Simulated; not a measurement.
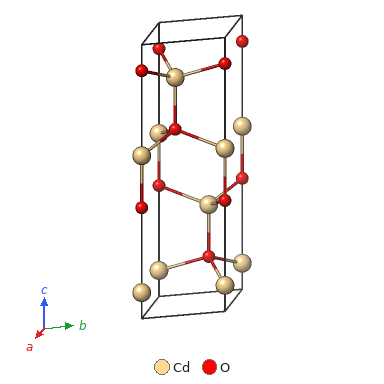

System: CdO, space group P6_3mc (No. 186) (cell built by us, not taken from a database). The picture shows the cell.

Structure:
```yaml
crystal:
  lattice:
    - [3.64637, 0.00000, 0.00000]
    - [-1.82318, 3.15785, 0.00000]
    - [0.00000, 0.00000, 11.75565]
  atoms:
    - { symbol: Cd, position: [0.66667, 0.33333, 0.84467] }
    - { symbol: Cd, position: [0.33333, 0.66667, 0.34467] }
    - { symbol: Cd, position: [0.00000, 0.00000, 0.59495] }
    - { symbol: Cd, position: [0.00000, 0.00000, 0.09495] }
    - { symbol: O, position: [0.66667, 0.33333, 0.65542] }
    - { symbol: O, position: [0.33333, 0.66667, 0.15542] }
    - { symbol: O, position: [0.00000, 0.00000, 0.40496] }
    - { symbol: O, position: [0.00000, 0.00000, 0.90496] }
```

Method: harmonic phonon frequencies at the irreducible points of a q mesh with atoms at rest in the given cell, q in fractions of the reciprocal cell vectors, no long-range term at q = 0, imaginary frequencies are negative, the first points where there are many; plane waves with PAW datasets. Level: PBE, no spin polarisation.

wave cutoff 420 eV; k mesh 12×12×4; occupations Fermi–Dirac; smearing width 0.15 eV; pressure 0 GPa; phonon method linear response; q mesh 2×2×1.

Predict the phonon frequencies at several wave vectors (in fractions of the reciprocal vectors of the given cell).

No frequency is imaginary, so the structure is stable to these displacements at the wave vectors computed. The highest mode among the wave vectors computed lies at 437.7 cm⁻¹, at (0 −0.5 0).

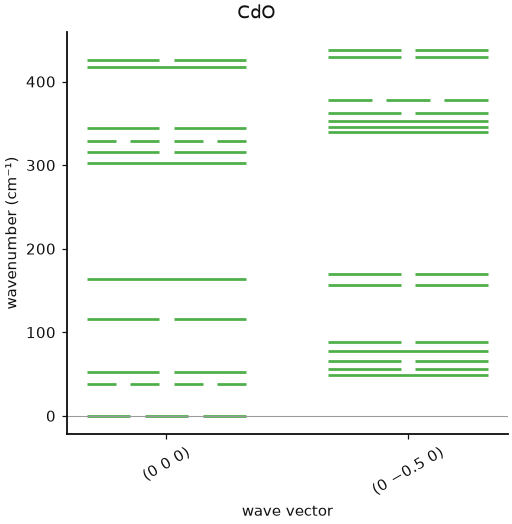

Imaginary frequencies are drawn as negative.

Limits of the calculation: metal sensitive to the k mesh; no spin polarisation, a magnetic state may lie lower.

Timing: the PBE phonon run behind this took 14 min of wall time on 4 threads of Arm Neoverse V2, with a peak memory of 3.2 GiB. Command: `dft run input.yaml --threads 4 --pin off --max-ram 8192MiB --backend cpu --events-out ev --progress --plain --runs-dir out`. The host was shared, and the program was a development build.
